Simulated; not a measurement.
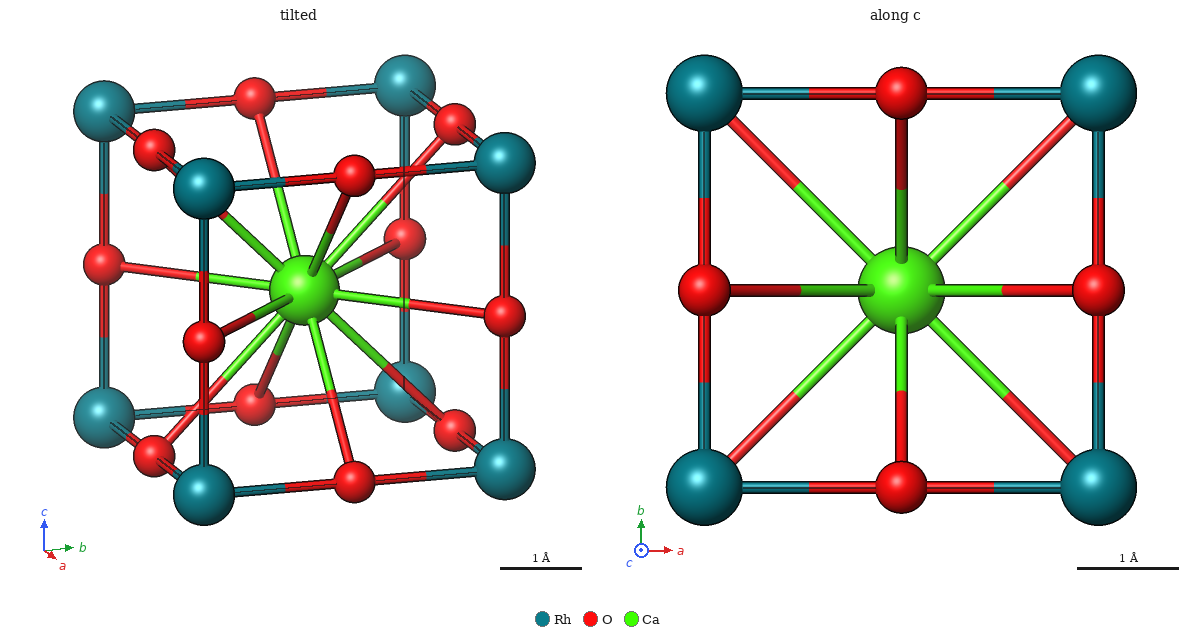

Drawn in the ball-and-stick manner and seen slightly off an axis and along the c axis. Thin lines show the conventional unit cell, with boundary atoms drawn in all their periodic places. Cell: a = 3.94 Å, b = 3.94 Å, c = 3.94 Å, α = 90.00°, β = 90.00°, γ = 90.00°.

The model is a generated cell, made by putting these elements into a known structure type (the compound may or may not exist in this form); its atoms and cell weren't optimised. An electronic-structure calculation with the program was run on it.

> Summary of the structure:

The structure is one of CaRhO3. It belongs to space group Pm-3m (No. 221) and has a primitive cubic lattice. Type of structure: cubic perovskite. In the cell are 1 Ca, 1 Rh, 3 O, which makes 1 formula unit. The coordination shell of Rh holds six O in an octahedral arrangement at about 2.0 Å. The neighbours of O are four Ca and two Rh in a distorted octahedral arrangement (about 2.8 Å to Ca, 2.0 Å to Rh). Ca bonds to twelve O in a cuboctahedral arrangement at about 2.8 Å. The bonds build a three-dimensional framework.

The calculation: DFT, PAW plane waves, r2SCAN+U, with a kinetic-energy cutoff of 500 eV, k-points about 0.28 Å⁻¹ apart, Fermi-Dirac smearing of 0.1 eV, U_eff = 1.99 eV on Rh d, collinear spins.

> Which atoms carry magnetic moments in this run, and how do they order?

The state reached is ferromagnetic. Sizes: Rh 0.5 μB; net moment 2.2 μB in the run's cell of 10 atoms.

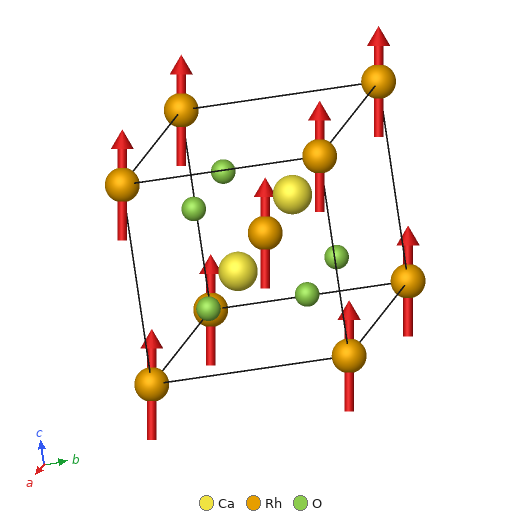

Site moments above 0.25 μB as arrows, small induced ones on non-metal atoms left out (red along the largest or up, blue against, purple across). The run's cell of 10 atoms is drawn, so axes and origin can differ from the first picture.

> Classify it as metallic or gapped, with the value.

A metal: bands cross the Fermi level.

> What charge does Bader's analysis assign to each element?

Ca +1.67 e; Rh +1.67 e; O -1.11 e.

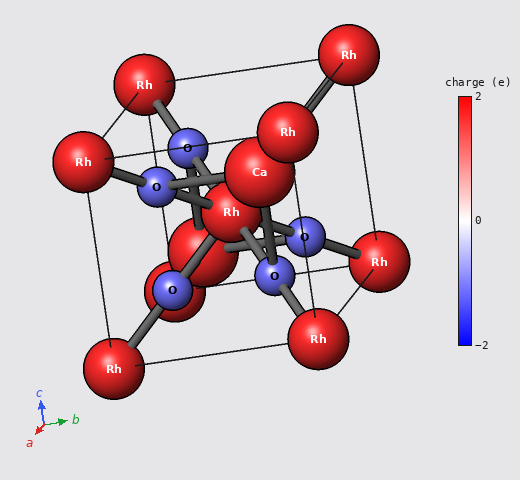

The atoms coloured by those charges. The run's cell of 10 atoms is drawn, so axes and origin can differ from the first picture.

> Are forces and stress small enough to call this relaxed?

No. All forces vanish to within 0.01 eV/Å. The pressure is -6.7 GPa, so the cell would contract.

Run time: the run behind this (10 atoms in its input) took 47 s of wall time on 2 threads (processor not recorded). The program was a development build.
